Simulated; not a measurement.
## GaN: a changed input and its effect

System: GaN (2 atoms in the cell).
Method of run 1: DFT PBE, scalar-relativistic, plane waves, PAW, no spin polarisation.

Text and figures count atoms from 1; the logs count them from 0 in places.

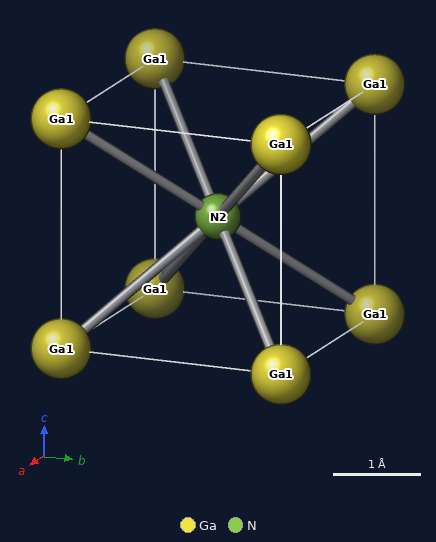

**Figure 1.** The input geometry (ball-and-stick view of the cell of the calculation, seen slightly off an axis; atoms are numbered from 1 in the order of the input). An atom can appear more than once, as a periodic image. Near neighbours in the periodic cell (some may lie outside the picture): Ga has 8 N at 2.40 Å; N has 8 Ga at 2.40 Å.

## Input file, run 1
```yaml
crystal:
  lattice:
    - [2.7688400358, 0.0, 0.0]
    - [0.0, 2.7688400358, 0.0]
    - [0.0, 0.0, 2.7688400358]
  atoms:
    - { symbol: Ga, position: [0.0, 0.0, 0.0] }
    - { symbol: "N", position: [0.5, 0.5, 0.5] }
basis:
  ecutwfc: 420
kpoints:
  mp_grid: { grid: [6, 6, 6] }
hamiltonian:
  xc: pbe
scf:
  occupations: { method: gaussian, width: 0.05 }
output:
  forces: true
  stress: true
  eigenvalues: true
```

Command:
```bash
dft run input.yaml --threads 1 --pin off --max-ram 1228MiB --backend cpu --events-out ev --progress --plain --runs-dir out
```

Hardware: 1 thread of Intel Xeon @ 2.90GHz (Ice Lake), 192 GiB of memory available, shared host.

## Output, shortened to warnings, some set-up lines, iterations and results (run 1)
```
Basis set: ecut = 420 eV, 437 PW (Γ), exchange–correlation on 40×40×40 points (8 copies of the dense FFT grid, shifted against one another)
Symmetry: 48 space group operations
k-points: 20 of 216
Initial density: superposition of atomic densities (neutral atoms: chi_scale 0, normalization atom), corrected by the library's trained network
[...]
SCF iter   1: F=—  HF=-4164.645762 eV  |F-HF|=—  |Δ(HF+E_count)|=         —  Δρ=1.38e-2  dr2=4.70e-2  ethr=1.77e-3  ⟨swp⟩=4.7  Hψ=1358  notcnv=0
SCF iter   2: F=—  HF=-4164.637418 eV  |F-HF|=—  |Δ(HF+E_count)|=   8.34e-3  Δρ=3.33e-3  dr2=1.14e-3  ethr=2.61e-4  ⟨swp⟩=1.9  Hψ=484  notcnv=0
SCF iter   3: F=—  HF=-4164.637250 eV  |F-HF|=—  |Δ(HF+E_count)|=   1.68e-4  Δρ=6.44e-4  dr2=3.64e-5  ethr=6.36e-6  ⟨swp⟩=2.1  Hψ=364  notcnv=0
SCF iter   4: F=—  HF=-4164.637274 eV  |F-HF|=—  |Δ(HF+E_count)|=   2.34e-5  Δρ=4.39e-4  dr2=2.04e-5  ethr=2.02e-7  ⟨swp⟩=2.0  Hψ=427  notcnv=0
SCF iter   5: F=—  HF=-4164.637273 eV  |F-HF|=—  |Δ(HF+E_count)|=   4.81e-7  Δρ=1.84e-4  dr2=2.14e-6  ethr=1.13e-7  ⟨swp⟩=1.1  Hψ=266  notcnv=0
SCF iter   6: F=—  HF=-4164.637273 eV  |F-HF|=—  |Δ(HF+E_count)|=   2.07e-7  Δρ=5.37e-5  dr2=1.83e-7  ethr=1.19e-8  ⟨swp⟩=2.0  Hψ=406  notcnv=0
SCF iter   7: F=-4164.637273 eV  HF=-4164.637273 eV  |F-HF|=7.50e-10  |Δ(HF+E_count)|=   2.25e-8  Δρ=8.36e-6  dr2=4.68e-9  ethr=5.56e-10  ⟨swp⟩=3.8  Hψ=771  notcnv=0
SCF 1 converged in 7 iterations: F = -4164.637273 eV  dr2 = 4.68e-9
SCF converged after 7 iterations
Free energy (F): -4164.637273 eV
Harris-Foulkes:  -4164.637273 eV  (|F-HF|=7.50e-10)
Internal energy: -4164.632957 eV  (E = F + TS)
E sigma→0 (E₀):  -4164.635115 eV
Entropy (-TS):   -0.004317 eV (-2.158 meV/atom)
Fermi energy:    12.013898 eV
--- Per-component energies (eV) ---
  E_band       = 16.153635
  E_kinetic    = 240.908321
  E_local      = -1731.736333  (includes V_loc(G=0)·N_el)
  E_nonlocal   = 474.691441
  E_hartree    = 800.298116
  E_xc         = -127.210148
  E_vxc        = -131.955651  (∫ρ·V_xc dr)
  E_paw        = -2119.198683  (= ΣΔE_a)
  E_vpaw       = -436.352224  (= ΣTr[D̂ρ^β])
  E_aug_tail   = -0.000169  (compensation charges beyond the density's cutoff)
  E_ewald      = -1702.385503
  E_smearing   = -0.004317  (= −TS)
  E_closure    = 0.000000  (closes the sum)
  Σ components = -4164.637273   (vs F -4164.637273, Δ=0.00e0)
--- Forces (eV/Å), atoms counted from 1 ---
  atom   1  Ga    -0.00000000    -0.00000000     0.00000000
  atom   2  N      0.00000000     0.00000000     0.00000000
  max |Σ_I F_I| component: 1.08e-29 eV/Å
--- Stress (GPa, compression-positive) ---
       -3.748098       0.000000       0.000000
        0.000000      -3.748098       0.000000
        0.000000       0.000000      -3.748098
  P = ⅓ Tr σ = -3.7481 GPa (-37.481 kbar)
```

For run 2 the input was changed thus:
```diff
-    - [2.7688400358, 0.0, 0.0]
-    - [0.0, 2.7688400358, 0.0]
-    - [0.0, 0.0, 2.7688400358]
+    - [2.5703633984, 0.0, 0.0]
+    - [0.0, 2.5703633984, 0.0]
+    - [0.0, 0.0, 2.5703633984]
```

How does run 2 compare with run 1?

With the same functional and potentials, run 2 lies 204.4 meV per atom higher. The pressure goes from −3.75 to 44.90 GPa. The volume per atom goes from 10.61 to 8.49 Å³. The SCF takes 6 iterations against 7. The plane waves at Γ go from 437 to 341.

## Output, shortened to warnings, some set-up lines, iterations and results (run 2)
```
Basis set: ecut = 420 eV, 341 PW (Γ), exchange–correlation on 36×36×36 points (8 copies of the dense FFT grid, shifted against one another)
Symmetry: 48 space group operations
k-points: 20 of 216
Initial density: superposition of atomic densities (neutral atoms: chi_scale 0, normalization atom), corrected by the library's trained network
[...]
SCF iter   1: F=—  HF=-4164.229194 eV  |F-HF|=—  |Δ(HF+E_count)|=         —  Δρ=4.39e-3  dr2=2.76e-3  ethr=1.77e-3  ⟨swp⟩=4.8  Hψ=1377  notcnv=0
SCF iter   2: F=—  HF=-4164.228887 eV  |F-HF|=—  |Δ(HF+E_count)|=   3.07e-4  Δρ=3.05e-3  dr2=1.50e-3  ethr=1.53e-5  ⟨swp⟩=1.6  Hψ=448  notcnv=0
SCF iter   3: F=—  HF=-4164.228577 eV  |F-HF|=—  |Δ(HF+E_count)|=   3.10e-4  Δρ=6.66e-4  dr2=3.72e-5  ethr=8.33e-6  ⟨swp⟩=2.6  Hψ=416  notcnv=0
SCF iter   4: F=—  HF=-4164.228550 eV  |F-HF|=—  |Δ(HF+E_count)|=   2.63e-5  Δρ=1.75e-4  dr2=2.73e-6  ethr=2.07e-7  ⟨swp⟩=2.0  Hψ=437  notcnv=0
SCF iter   5: F=—  HF=-4164.228548 eV  |F-HF|=—  |Δ(HF+E_count)|=   2.55e-6  Δρ=4.88e-5  dr2=1.65e-7  ethr=1.52e-8  ⟨swp⟩=2.2  Hψ=423  notcnv=0
SCF iter   6: F=-4164.228548 eV  HF=-4164.228548 eV  |F-HF|=3.22e-9  |Δ(HF+E_count)|=   8.44e-8  Δρ=8.88e-6  dr2=4.16e-9  ethr=5.56e-10  ⟨swp⟩=5.0  Hψ=1219  notcnv=0
SCF 1 converged in 6 iterations: F = -4164.228548 eV  dr2 = 4.16e-9
SCF converged after 6 iterations
Free energy (F): -4164.228548 eV
Harris-Foulkes:  -4164.228548 eV  (|F-HF|=3.22e-9)
Internal energy: -4164.225460 eV  (E = F + TS)
E sigma→0 (E₀):  -4164.227004 eV
Entropy (-TS):   -0.003088 eV (-1.544 meV/atom)
Fermi energy:    16.372135 eV
--- Per-component energies (eV) ---
  E_band       = 80.812884
  E_kinetic    = 251.099697
  E_local      = -1541.721304  (includes V_loc(G=0)·N_el)
  E_nonlocal   = 476.717241
  E_hartree    = 735.022841
  E_xc         = -130.395186
  E_vxc        = -136.367742  (∫ρ·V_xc dr)
  E_paw        = -2121.109518  (= ΣΔE_a)
  E_vpaw       = -438.961705  (= ΣTr[D̂ρ^β])
  E_aug_tail   = -0.000039  (compensation charges beyond the density's cutoff)
  E_ewald      = -1833.839192
  E_smearing   = -0.003088  (= −TS)
  E_closure    = 0.000000  (closes the sum)
  Σ components = -4164.228548   (vs F -4164.228548, Δ=0.00e0)
--- Forces (eV/Å), atoms counted from 1 ---
  atom   1  Ga    -0.00000000     0.00000000     0.00000000
  atom   2  N      0.00000000     0.00000000     0.00000000
  max |Σ_I F_I| component: 9.86e-31 eV/Å
--- Stress (GPa, compression-positive) ---
       44.897278      -0.000000       0.000000
        0.000000      44.897278       0.000000
        0.000000       0.000000      44.897278
  P = ⅓ Tr σ = 44.8973 GPa (448.973 kbar)
```

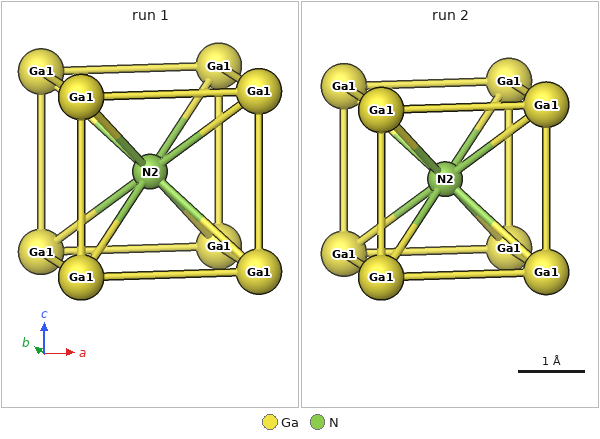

**Figure 2.** The two input geometries at one scale (ball-and-stick view of the cell of the calculation, seen slightly off an axis). The atoms keep their places relative to the cell (all moves are under 0.005 Å). Cell: a = b = c 2.769 → 2.570 Å (−7.2 %). Volume −20.0 %. Among the contacts that change: Ga1–Ga1 2.769 → 2.570 Å, Ga1–N2 2.398 → 2.226 Å.

## The two runs side by side

| quantity | run 1 | run 2 |
| --- | --- | --- |
| outcome | converged | converged |
| free energy per atom (eV) | −2082.3186 | −2082.1143 |
| energy per atom, smearing taken to zero (eV) | −2082.3176 | −2082.1135 |
| gap on the mesh (eV) | 0.00 | 0.00 |
| pressure (GPa) | −3.75 | 44.90 |
| volume per atom (Å³) | 10.61 | 8.49 |
| largest force (eV/Å) | 0.000 | 0.000 |
| SCF iterations | 7 | 6 |
| irreducible k-points | 20 | 20 |
| plane waves at Γ | 437 | 341 |
| wall time (shared host) | 0.74 s | 0.69 s |

For run 2: The cell is under a pressure of 45 GPa at this level, so it is not at its volume of zero pressure.
